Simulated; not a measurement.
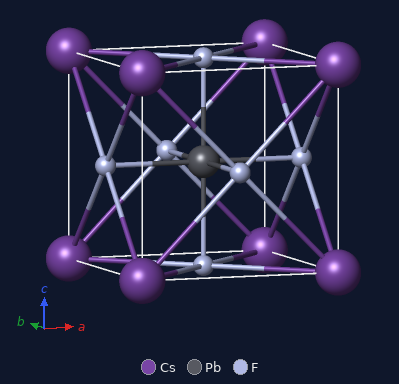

The structure above is drawn in ball-and-stick style and viewed slightly off an axis. The lines enclose the simulation cell; boundary atoms appear with their images.

Input used:
```yaml
crystal:
  lattice:
    - [4.9793282393, 0.0, 0.0]
    - [0.0, 4.9793282393, 0.0]
    - [0.0, 0.0, 4.9793282393]
  atoms:
    - { symbol: Cs, position: [0.0, 0.0, 0.0] }
    - { symbol: Pb, position: [0.5, 0.5, 0.5] }
    - { symbol: F, position: [0.5, 0.5, 0.0] }
    - { symbol: F, position: [0.5, 0.0, 0.5] }
    - { symbol: F, position: [0.0, 0.5, 0.5] }
kpoints:
  mp_grid: { grid: [4, 4, 4] }
  band_path:
    path: [[0.0, 0.0, 0.0], [0.0, 0.5, 0.0], [0.5, 0.5, 0.0], [0.5, 0.5, 0.5]]
    npoints: 1
hamiltonian:
  xc: hse06
scf:
  occupations: { method: fixed }
  n_extra_bands: 5
output:
  forces: true
  stress: true
  eigenvalues: true
```
Run as:
```sh
dft run input.yaml --threads 2 --pin off --max-ram 2211MiB --backend cpu --events-out ev --progress --plain --runs-dir out
```

Results below were computed with an electronic-structure code, DFT, HSE06, plane waves, PAW; the settings were cutoff 420 eV, k-points on a 4×4×4 grid, no spin polarisation.

**How large a gap does the method give, if there is one?**

An insulator at this level, with a gap of 4.22 eV, direct.

**Would the cell expand or shrink if it could?**

The computed pressure is -2.4 GPa (stretched: it would shrink).

It goes back to a structure type filled with these elements by a generator (whether the compound takes this form wasn't checked). The cell was then strained or its atoms displaced on purpose. It was run through an electronic-structure code as a DFT input.

Timing: the HSE06 single point behind this (5 atoms in its input) took 58 s of wall time on 2 threads of AMD EPYC 7R13 (Zen 3), with a peak memory of 2 GiB. The host was shared, and the program was a development build.
